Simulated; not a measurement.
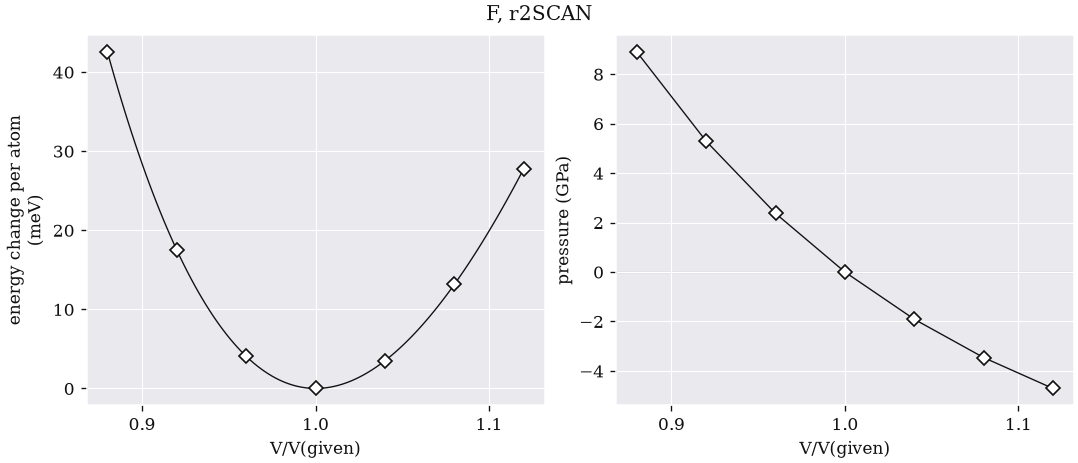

Computed with an electronic-structure code: plane-wave DFT, scalar-relativistic PAW made under PBE with cores redone for the functional, no dispersion; the given relaxed cell is scaled uniformly, energy at zero smearing counts from the unscaled cell, pressure at the given Fermi-Dirac smearing is positive in compression. Level: r2SCAN, no spin polarisation.

- wave cutoff: 500 eV
- smearing width: 0.05 eV
- k mesh: 10×10×4

Cell as given: a = 3.060 Å, b = 3.060 Å, c = 6.635 Å, α = 89.88°, β = 89.88°, γ = 66.56°; 4 atoms.

**Figure.** Energy change per atom and pressure against V/V(given) for F, space group C2/c (No. 15).

V(given) is 14.25 Å³/atom.

A third-order Birch–Murnaghan fit gives V0 = 14.25 Å³/atom, B0 = 53 GPa and B′ = 4.3. The energy change per atom is 42.54 meV at V/V(given) 0.88 and 27.76 meV at 1.12; the lowest computed point is at V/V(given) 1.00 (0.00 meV). The pressure falls from 8.90 GPa at V/V(given) 0.88 to −4.71 GPa at 1.12, and changes sign near 1.00.

Keep in mind: bonds stretch with the cell, so the curve is stiffer than the relaxed crystal.

One of the inputs:
```
crystal:
  lattice:
    - [2.5091117238, -1.6565964308, 0.2735067879]
    - [2.5091117238, 1.6565964308, 0.2735067879]
    - [-0.6925101725, 0.0, 6.5084418016]
  atoms:
    - { symbol: F, position: [0.9075218338, 0.5919918657, 0.0946097114] }
    - { symbol: F, position: [0.4080081343, 0.0924781662, 0.4053902886] }
    - { symbol: F, position: [0.0924781662, 0.4080081343, 0.9053902886] }
    - { symbol: F, position: [0.5919918657, 0.9075218338, 0.5946097114] }
hamiltonian:
  xc: r2scan
  pseudopotentials:
    kind: paw
    paw:
      F: "pseudopotentials/F.paw"
basis:
  ecutwfc: 500
  fft_grid_basis: typed
kpoints:
  mp_grid: { grid: [10, 10, 4], shift: [0, 0, 0] }
magnetization:
  spin_polarized: false
scf:
  occupations: { method: fermi_dirac, width: 0.05 }
  lower_state_search: "off"
output:
  stress: true
  write_density: true
  write_potential: true
  elf: true
  volumetric_format: npy
```

Run as:
```bash
dft run input.yaml --threads 1 --pin off --max-ram 3584MiB --backend cpu --events-out ev --progress --plain --runs-dir out
```

Timing: 7 timed runs behind this (r2SCAN equation of state; inputs of 4 atoms) needed 10 to 26 s of wall time each (median 20 s), on one thread of Intel Xeon Platinum 8259CL (Skylake/Cascade Lake). The hosts were shared, and the program was a development build.
